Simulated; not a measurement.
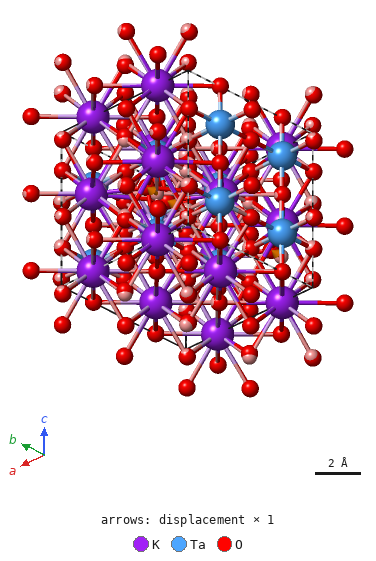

This is a relaxation of a defect cell of composition K8Ta8O25 (cell charge +1). The starting structure is drawn faded, the final one solid; orange arrows show the displacements, at their true length.

A ball-and-stick model of the cell of the calculation (origin shifted), seen from a free direction.

Method: DFT, PBEsol, PAW, plane waves. (plane-wave cutoff 420 eV; k-point mesh 1 × 1 × 1; mesh shifted by (0.25, 0.25, 0.25); collinear spin; atoms relaxed in a fixed cell; force threshold 0.03 eV/Å; at most 80 steps)

> What did the optimiser do to the structure, and how much energy did it gain?

The atom that moves furthest is an O atom (1.22 Å along +b). Largest moves by element: O 1.22 Å, K 0.20 Å, Ta 0.09 Å. The lattice vectors keep their values. Among the contacts that change: K–O 4.425 → 3.441 Å, K–O 2.817 → 3.538 Å, O–Ta 2.845 → 2.196 Å, K–O 2.790 → 3.433 Å. New near contacts form: O–Ta (2.78 → 2.14 Å), O–Ta (2.84 → 2.20 Å). Bond angles that change, for instance: K–O–K 178.8° → 114.6°, Ta–O–Ta 177.9° → 141.8°, K–O–K 90.4° → 114.3°. After 19 geometry steps the energy has fallen by 4.382 eV per cell of the calculation. Largest force component: 6.2 eV/Å at the start, 0.03 eV/Å at the end.

Limits of the set-up: the periodic images lie only 8.0 Å apart, so the values are limited by the cell's size; the cell is charged, on a uniform background, and energies carry no finite-size correction.

Timing: the PBEsol relaxation behind this (41 atoms in its input) needed 3.1 min on 7 threads of Arm Neoverse V2. The command was `dft run in.yaml --threads 7 --pin off --max-ram 13300MiB --runs-dir r --events-out ev --progress --plain`. The host was shared, so the time is rough. The program was a development build.
